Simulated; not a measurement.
HgTe

```xyz
8
Lattice="6.4393 0.0000 0.0000 0.0000 0.0000 -6.4393 0.0000 6.4393 0.0000" Properties=species:S:1:pos:R:3 pbc="T T T"
Hg    3.2196    0.0000   -3.2196
Hg    0.0000    3.2196   -3.2196
Hg    0.0000    0.0000    0.0000
Hg    3.2196    3.2196    0.0000
Te    1.6098    1.6098   -4.8295
Te    4.8295    4.8295   -4.8295
Te    4.8295    1.6098   -1.6098
Te    1.6098    4.8295   -1.6098
```

Space group F-43m; started from the zincblende prototype, which need not be the ambient phase.

The calculation used DFT, LDA, plane waves, PAW.

In a PAW calculation such maps are meaningful between the atoms, not at the nuclei.

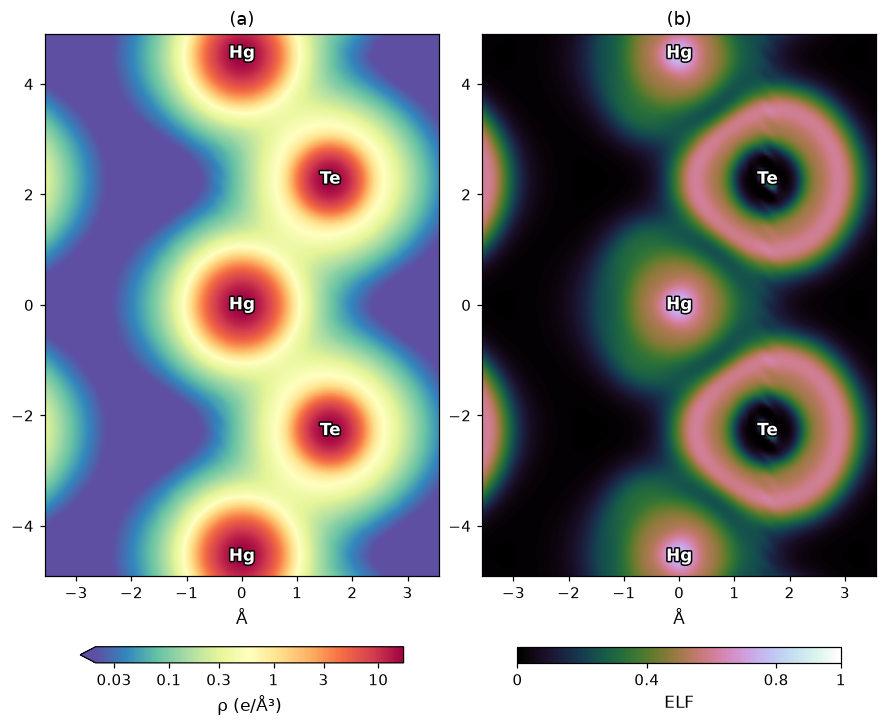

Figure 1. (a) valence pseudo-density; (b) electron localisation function on the (011) plane of the conventional cell.

**Interpret the plot.**

The section cuts through Hg and Te sites. Hg–Te (2.79 Å): the density is about 0.39 e/Å³ at the midpoint; the ELF is about 0.40 at the midpoint and 0.25 at its lowest between the atoms: no localised pair shows between them. Between the atoms the lowest density in this plane is 0.008 e/Å³. The features right at Hg lie inside the PAW spheres, where the map follows smoothed inner orbitals and isn't to be read closely.

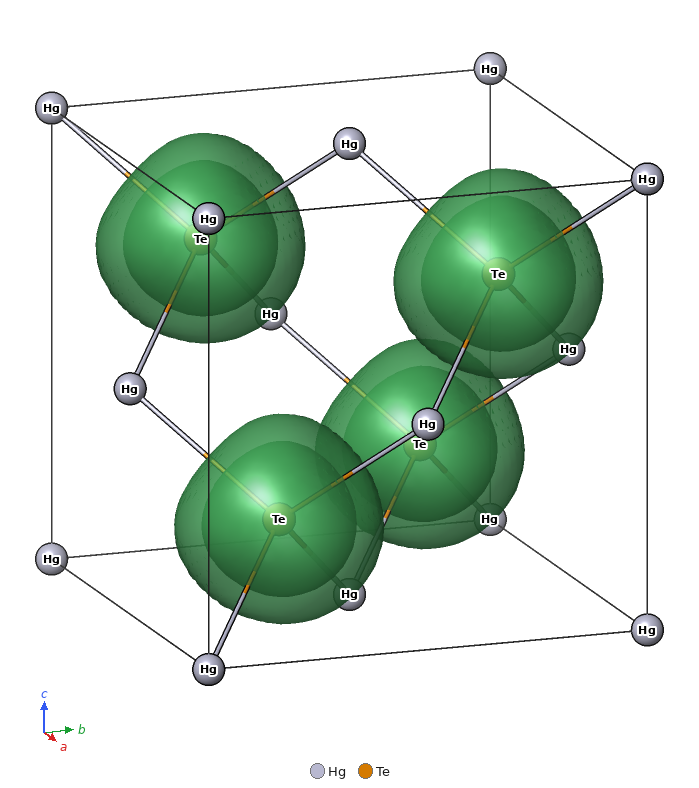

Figure 2. Isosurface of the ELF at 0.55 (green), seen slightly off an axis. Only the valence region is drawn (cores and ρ < 0.01 e/Å³ removed). Sticks mark near contacts.

**What do the ELF domains correspond to?**

The surface consists of four regions wrapped around Te (the valence shell of each), counted in one cell of 8 atoms. Any copies at cell faces, edges or corners count once.

Time and hardware: the LDA relaxation behind this (2 atoms in its input) took 8 s of wall time on 4 threads of Intel Xeon Platinum 8259CL (Skylake/Cascade Lake), with a peak memory of 0.45 GiB. Command: `dft run input.yaml --threads 4 --pin off --max-ram 7372MiB --backend cpu --events-out ev --progress --plain --runs-dir out`. The host was shared, so the time is rough. The program was a development build.
